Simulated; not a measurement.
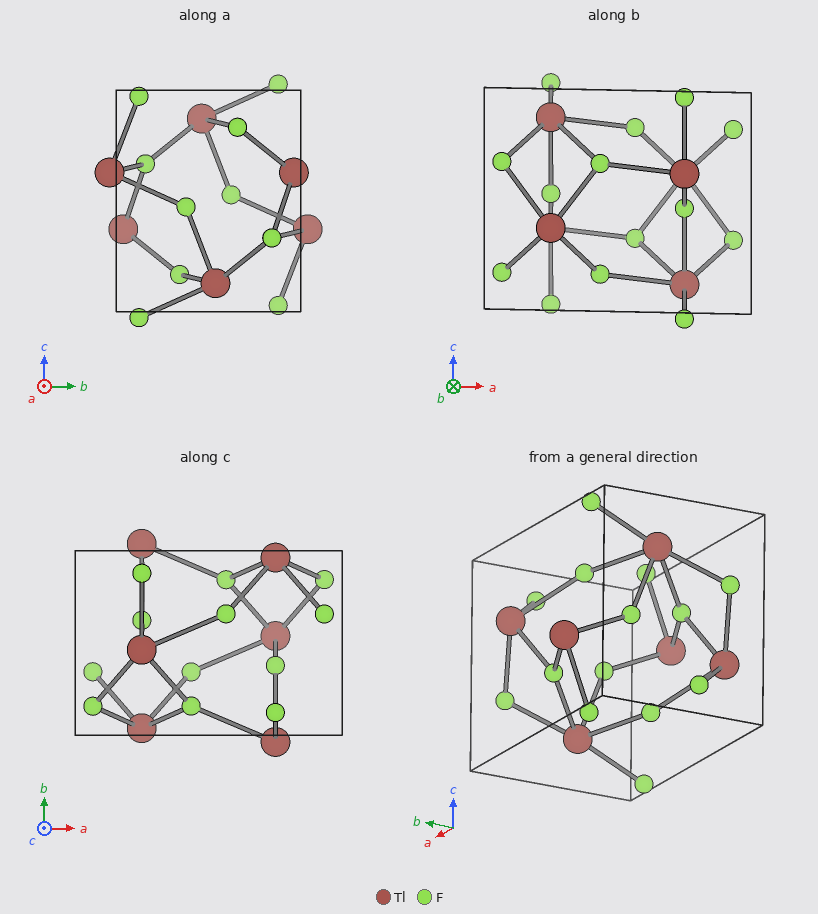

A ball-and-stick rendering, viewed along the a axis, along the b axis, along the c axis and from a general direction. The frame is the conventional unit cell; atoms at its boundary are shown with their periodic copies.

Formula?

TlF$_{3}$. The cell holds 4 Tl, 12 F, counting shared atoms by their share.

Identify the Bravais lattice.

Primitive monoclinic.

What kind of network do the bonds form?

The bonds build a three-dimensional framework.

It derives from a structure as deposited in the Crystallography Open Database. The cell was then strained or its atoms displaced on purpose. The atoms were relaxed in a fixed cell with the program, DFT, PBE, plane-wave PAW, scalar-relativistic.

At this level of theory the cell isn't at rest (compressed, at 7 GPa), so its distances can differ from those at equilibrium, the more so the softer the solid.

Cost: the run behind this (16 atoms in its input) took 65 s (wall time) on one thread of Arm Neoverse V1, with a peak memory of 0.6 GiB. The host was shared, so the time is rough. The program was a development build.
